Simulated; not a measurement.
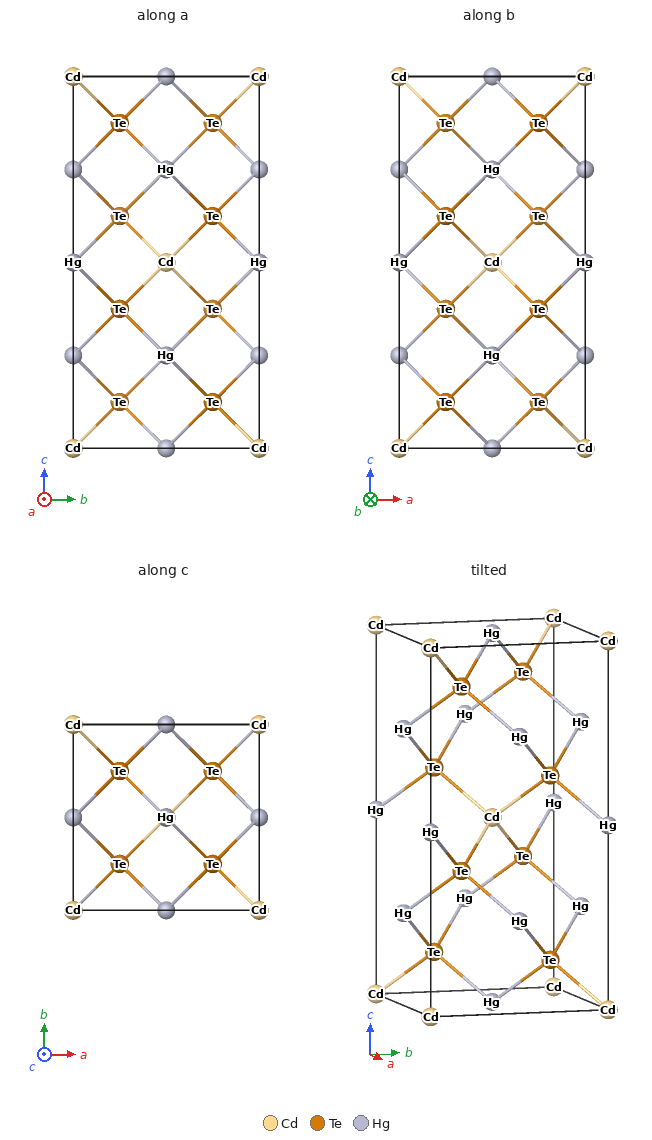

This ball-and-stick model is shown along the a axis, along the b axis, along the c axis and slightly off an axis. The frame is the conventional unit cell; atoms at its boundary are shown with their periodic copies.

Lattice parameters: a = 6.5694 Å, b = 6.5694 Å, c = 13.1415 Å, α = 90.000°, β = 90.000°, γ = 90.000°.

Put the structure into a CIF with its space group and independent sites.

Answer.
```cif
data_structure
_symmetry_space_group_name_H-M 'I -4 2 m'
_symmetry_Int_Tables_number 121
_cell_length_a 6.5694
_cell_length_b 6.5694
_cell_length_c 13.1415
_cell_angle_alpha 90.000
_cell_angle_beta 90.000
_cell_angle_gamma 90.000
_cell_volume 567.15
loop_
_atom_site_label
_atom_site_type_symbol
_atom_site_symmetry_multiplicity
_atom_site_Wyckoff_symbol
_atom_site_fract_x
_atom_site_fract_y
_atom_site_fract_z
_atom_site_occupancy
Cd1 Cd 2 a 0.0000 0.0000 0.0000 1
Te1 Te 8 i 0.2496 0.2496 0.1248 1
Hg1 Hg 4 d 0.0000 0.5000 0.2500 1
Hg2 Hg 2 b 0.5000 0.5000 0.0000 1
```

The structure comes from a structure type filled with these elements by a generator (whether the compound takes this form wasn't checked). Earlier steps of the study, as a rule a relaxation of our own, may have changed the cell and positions, so they can lie some per cent off the listed ones. It was run through an electronic-structure code as a DFT input.

Timing: the r2SCAN single point behind this (8 atoms in its input) needed 62 s (wall time) on 2 threads of AMD EPYC 7R13 (Zen 3), with a peak memory of 1.8 GiB. Command: `dft run input.yaml --threads 2 --pin off --max-ram 29491MiB --backend cpu --events-out ev --progress --plain --runs-dir out`. The host was shared, so the time is rough. The program was a development build.
